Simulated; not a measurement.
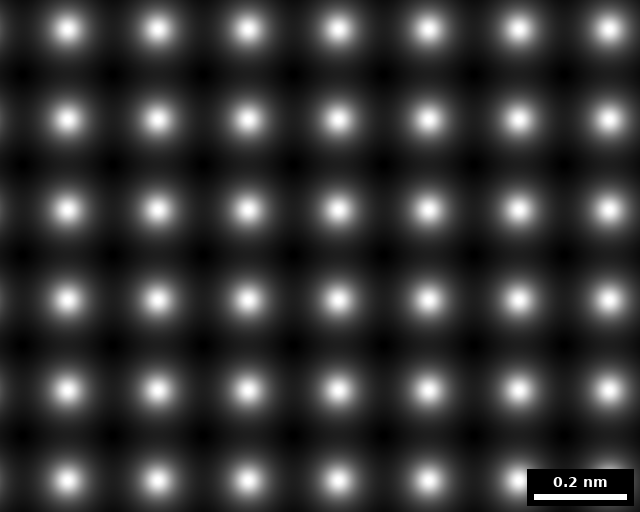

Projected-potential map of Co (Im-3m, No. 229) along [001]. Computed as the sum of neutral-atom potentials (tabulated electron scattering factors, B = 0.5 Å²) projected along the beam and smoothed by 0.25 Å; brighter is more positive. The display is stretched by a gamma of 0.6; percentages refer to the linear signal. Structure: coordinates from a relaxation with DFT, revPBE, plane waves (420 eV) with PAW, scalar-relativistic; the starting structure was generated, so it need not be a known form of this composition.

Q: What can be read from this image?

A: The columns repeat on a square net with a repeat of 1.97 Å (plane group p4mm). All columns are alike (Co). The shortest distance between visible columns is 1.97 Å in projection. Along the beam the structure repeats every 2.79 Å (by the cell; the image doesn't show it).

Q: What mean inner potential do neutral atoms give for this crystal?

A: About 30 V (the sum of the forward scattering factors over the cell volume; bonding usually lowers the true value).

Time and hardware: the revPBE relaxation behind this (2 atoms in its input) took 5.3 s of wall time on 2 threads of Intel Xeon Platinum 8559C (Emerald Rapids). The command was `dft run input.yaml --threads 2 --pin off --max-ram 5120MiB --backend cpu --events-out ev --progress --plain --runs-dir out`. The host was shared, and the program was a development build.
